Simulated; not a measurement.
System: LaC₂, space group I4/mmm (No. 139) (cell built by us, not taken from a database).

The given structure:
```yaml
crystal:
  lattice:
    - [-1.97001, 1.97001, 3.28088]
    - [1.97001, -1.97001, 3.28088]
    - [1.97001, 1.97001, -3.28088]
  atoms:
    - { symbol: La, position: [0.00000, 0.00000, 0.00000] }
    - { symbol: C, position: [0.40195, 0.40195, 0.00000] }
    - { symbol: C, position: [0.59805, 0.59805, 0.00000] }
```

Input of one of the runs behind the figure:
```
crystal:
  lattice:
    - [-1.9703722281, 1.9703722281, 3.2796752344]
    - [1.9703722281, -1.9703722281, 3.2796752344]
    - [1.9703722281, 1.9703722281, -3.2796752344]
  atoms:
    - { symbol: La, position: [0.0, 0.0, 0.0] }
    - { symbol: C, position: [0.4019678971, 0.4019678971, 0.0] }
    - { symbol: C, position: [0.5980321029, 0.5980321029, 0.0] }
basis:
  ecutwfc: 500
  ecutrho_ratio: 4
kpoints:
  mp_grid: { grid: [8, 8, 8] }
hamiltonian:
  xc: r2scan
  dispersion: d4
scf:
  occupations: { method: gaussian, width: 0.05 }
output:
  forces: true
  stress: true
  eigenvalues: true
relax:
  f_tol: 0.01
  max_steps: 40
  cell: { stress_tol: 0.1, fix: [volume] }
```

Command:
```bash
dft run input.yaml --threads 4 --pin off --max-ram 6144MiB --backend cpu --events-out ev --progress --plain --runs-dir out
```

How it was computed, with an electronic-structure code: plane-wave density functional theory, PAW datasets, Gaussian smearing 0.05 eV: equation of state, the given zero-pressure cell scaled in volume with shape and atoms relaxed. Level: r2SCAN with D4, no spin polarisation. The state reached is without moments.

- exact exchange fraction: 0
- fraction rule: fixed
- exchange screening: 0 1/Å
- wave cutoff: 500 eV
- k mesh: 8×8×8

V(given) is 16.98 Å³/atom.

Describe the result: the energy above the given cell and pressure against V/V(given). The V/V(given) takes the values 0.96, 0.98, 1.00, 1.02, 1.04.

The energy above the given cell is 8.72 meV/atom at V/V(given) 0.96 and 7.53 meV/atom at 1.04; the lowest computed point is at V/V(given) 1.00 (0.00 meV/atom). The pressure falls from 4.28 GPa at V/V(given) 0.96 to −3.40 GPa at 1.04, and changes sign near 1.00. The bulk modulus is 95.4 GPa. The bulk modulus pressure slope is 4.66.

| V/V(given) | energy above the given cell (meV/atom) | pressure (GPa) |
| --- | --- | --- |
| 0.96 | 8.72 | 4.28 |
| 0.98 | 2.10 | 2.02 |
| 1.00 | 0.00 | 0.01 |
| 1.02 | 1.96 | −1.80 |
| 1.04 | 7.53 | −3.40 |

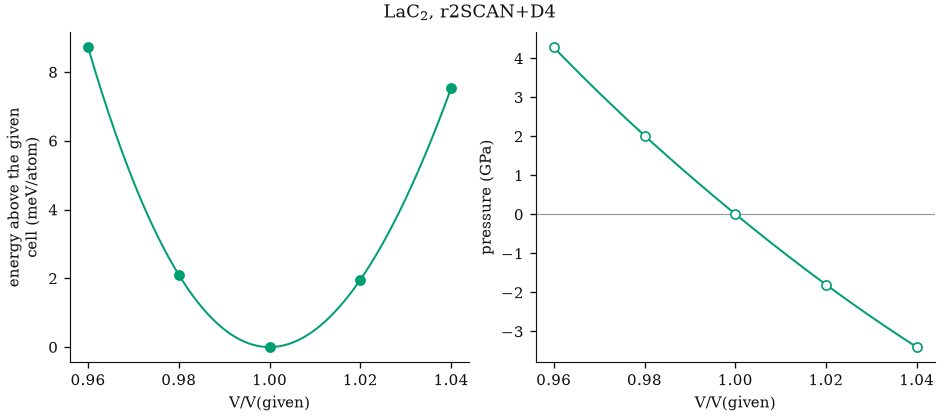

Caveats: no spin-orbit coupling, which matters for these elements.

Time and hardware: 5 of the runs behind this (inputs of 3 atoms) needed 6.2 to 8 s of wall time each (median 7.7 s), on 4 threads of Arm Neoverse V2. The hosts were shared, so the times are rough. The program was a development build.
